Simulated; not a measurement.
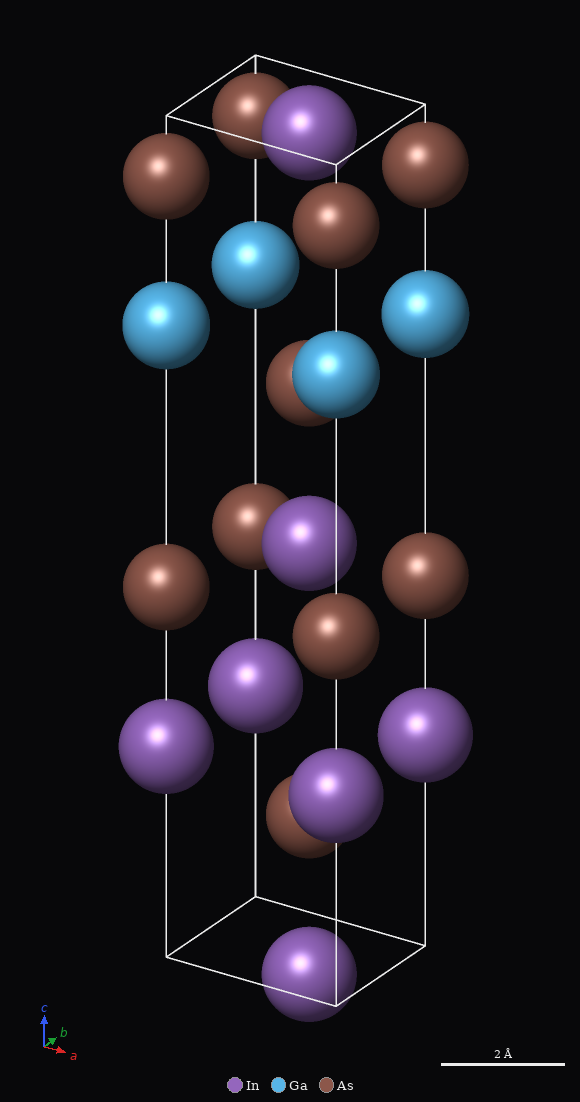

View slightly off an axis, drawn as a spheres-only model. The simulation cell is drawn as a box.

The run was set up as follows:
```yaml
crystal:
  lattice:
    - [4.2879792973, -2.89e-08, 0.0]
    - [-2.1439896236, 3.7134990168, 0.0]
    - [0.0, 0.0, 14.1359642]
  atoms:
    - { symbol: In, position: [0.0, 0.0, 0.250533] }
    - { symbol: In, position: [0.6666666667, 0.3333333333, 0.994509] }
    - { symbol: In, position: [0.6666666667, 0.3333333333, 0.50671] }
    - { symbol: Ga, position: [0.0, 0.0, 0.750742] }
    - { symbol: As, position: [0.0, 0.0, 0.439813] }
    - { symbol: As, position: [0.0, 0.0, 0.927847] }
    - { symbol: As, position: [0.6666666667, 0.3333333333, 0.183819] }
    - { symbol: As, position: [0.6666666667, 0.3333333333, 0.697026] }
basis:
  ecutwfc: 500
kpoints:
  mp_grid: { grid: [12, 12, 4] }
  band_path:
    path:
      - [[0.0, 0.0, 0.0], [0.5, 0.0, 0.0], [0.33333333, 0.33333333, 0.0], [0.0, 0.0, 0.0], [0.0, 0.0, 0.5], [0.5, 0.0, 0.5], [0.33333333, 0.33333333, 0.5], [0.0, 0.0, 0.5]]
      - [[0.5, 0.0, 0.5], [0.5, 0.0, 0.0]]
      - [[0.33333333, 0.33333333, 0.5], [0.33333333, 0.33333333, 0.0]]
    npoints: 14
hamiltonian:
  xc: r2scan
scf:
  occupations: { method: gaussian, width: 0.1 }
  n_extra_bands: 20
output:
  forces: true
  stress: true
  eigenvalues: true
  populations: true
  dos: { projected: true, de: 0.02, nscf_kmesh: { grid: [15, 15, 5] } }
  bader: true
  write_density: true
  write_potential: true
  elf: true
  volumetric_format: npy
```
Run as:
```sh
dft run input.yaml --threads 4 --pin off --max-ram 8192MiB --backend cpu --events-out ev --progress --plain --runs-dir out
```

Level of theory and settings: unnamed code, DFT r2SCAN, scalar-relativistic, plane waves, PAW, a kinetic-energy cutoff of 500 eV, a 12×12×4 sampling of the Brillouin zone, Gaussian smearing of 0.1 eV, no spin polarisation.

Predict the Bader charges.

Answer. In +0.84 e; Ga +0.74 e; As -0.85 to -0.75 e.

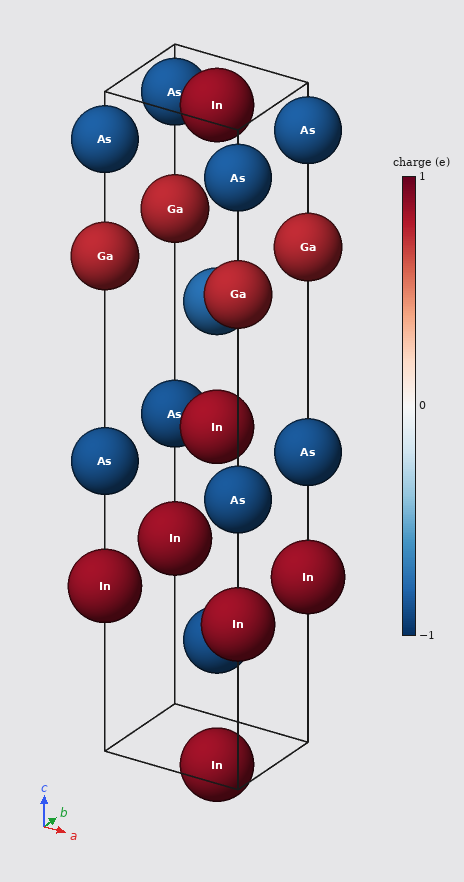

The atoms coloured by those charges.

The cell started as a structure type filled with these elements by a generator (whether the compound takes this form wasn't checked). Earlier steps of the study, as a rule a relaxation of our own, may have changed the cell and positions, so they can lie some per cent off the listed ones. A calculation with the program used it as input.

The r2SCAN single point behind this (8 atoms in its input) needed 97 s of wall time on 4 threads of Intel Xeon 6975P-C (Granite Rapids), with a peak memory of 2.5 GiB. The host was shared, and the program was a development build.
